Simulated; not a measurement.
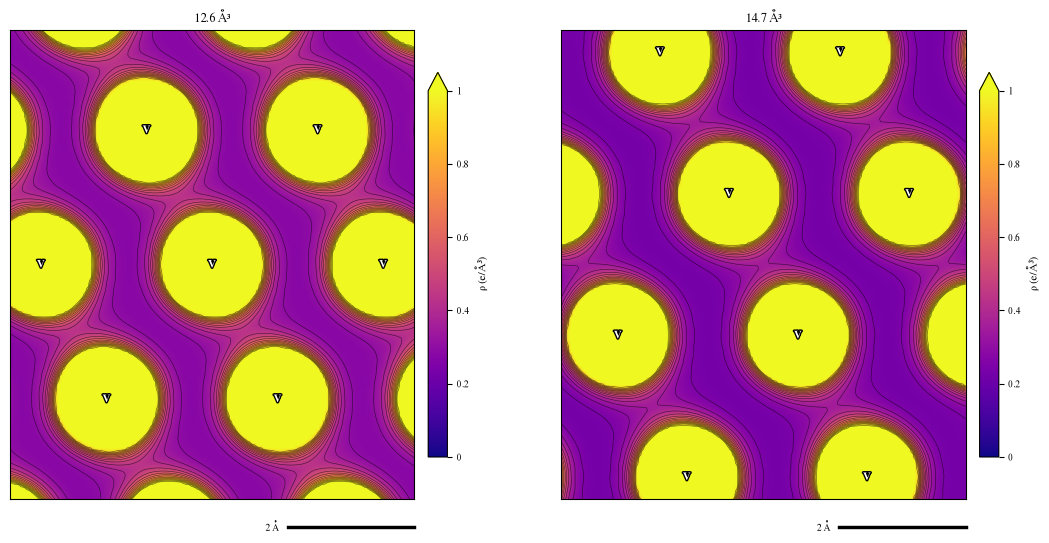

V. The valence charge density (pseudo) of cells scaled evenly to different volumes (given per atom above each panel), on the (11̄0) plane of each (indices in the axes of the cell below), at one length scale and on one colour scale.

A generated structure, not necessarily the stable one; computed without spin polarisation.

Computed with an electronic-structure code, DFT, PBEsol, plane waves (420 eV) with PAW, scalar-relativistic.

In a PAW calculation such maps are meaningful between the atoms, not at the nuclei.

The largest cell:

```
CELL_PARAMETERS angstrom
-3.24388 3.24337 1.24862
3.24337 -3.24388 1.24862
1.81530 1.81530 -1.24955
ATOMIC_POSITIONS crystal
V 0.00001 0.99999 0.00000
V 0.74999 0.25001 0.50000
```

| volume (Å³/atom) | V–V contact in the plane (Å) | ρ at its midpoint (e/Å³) | 
| --- | --- | --- |
| 12.60 | 2.372 | 0.432 | 
| 13.13 | 2.405 | ? | 
| 14.70 | 2.497 | 0.352 | 

Question: What values belong in the row with question marks?

Answer: Over the known rows ln ρ falls by 1.64 per Å of V–V distance (the line through the two), which gives 0.409 e/Å³ at 2.405 Å; the calculation gives 0.409 e/Å³.

Time and hardware: 3 timed runs behind this (inputs of 2 atoms) took 24 to 60 s of wall time each, on 2 threads of Arm Neoverse V1. The hosts were shared, so the times are rough. The program was a development build.
